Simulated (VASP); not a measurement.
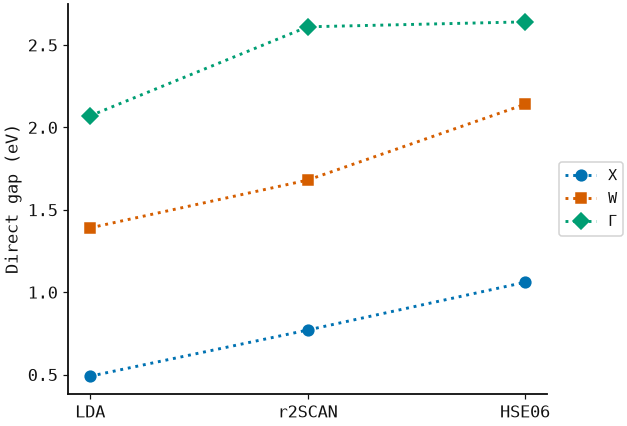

Direct gap at each named k point, by several methods on one cell of antifluorite-type Ca2Si, space group Fm-3m, 3 atoms in the primitive cell; cubic a = 7.159 Å. All runs are without spin-orbit coupling and carry no moments. In some of the methods the smallest gap is indirect or lies off these points.

Q: Does HSE06 open these direct gaps by one amount over LDA?

A: The shifts are +0.57 eV at X, +0.75 eV at W and +0.57 eV at Γ, and at points that aren't plotted +0.87 eV (L): over the named points that both runs hold, a spread of 0.31 eV on a mean of 0.69 eV, so one shift doesn't describe them.

Q: How do the methods rank at X?

A: From low to high: LDA 0.49, r2SCAN 0.77, HSE06 1.06 eV.

```csv
method,program,X (eV),W (eV),Γ (eV)
LDA,VASP,0.49,1.39,2.07
r2SCAN,VASP,0.77,1.68,2.61
HSE06,VASP,1.06,2.14,2.64
```

Settings. LDA: VASP PAW LDA potentials, release 64 (Si, Ca_sv), 4×4×4 k mesh, 520 eV cutoff, Gaussian smearing of 0.01 eV (VASP). r2SCAN: VASP PAW PBE potentials, release 64 (Si, Ca_sv), 4×4×4 k mesh, 520 eV cutoff, Gaussian smearing of 0.01 eV (VASP). HSE06: VASP PAW PBE potentials, release 64 (Si, Ca_sv), 4×4×4 k mesh, 520 eV cutoff, Gaussian smearing of 0.01 eV (VASP 6.6.1).

LDA, GGA and most meta-GGA functionals understate gaps. r2SCAN and HSE06: the PAW data sets were made with another functional. The cell was built by a generator and needn't be a form met in nature. HSE06: the k mesh is thin for exact exchange. Over all k points computed the smallest gap is 1.03 eV in HSE06, from the valence top at L to the conduction bottom at X.

Wall-clock times with 3 atoms in the input: LDA single point, 12 s; r2SCAN single point, 45 s; HSE06 single point, 25 min. They ran on one MPI rank of Intel Xeon 6975P-C (Granite Rapids). Launch command: `mpirun -np 1 vasp_std > vasp.out`. The times give a sense of scale, and aren't a controlled comparison. The hosts were shared, so the times are rough.
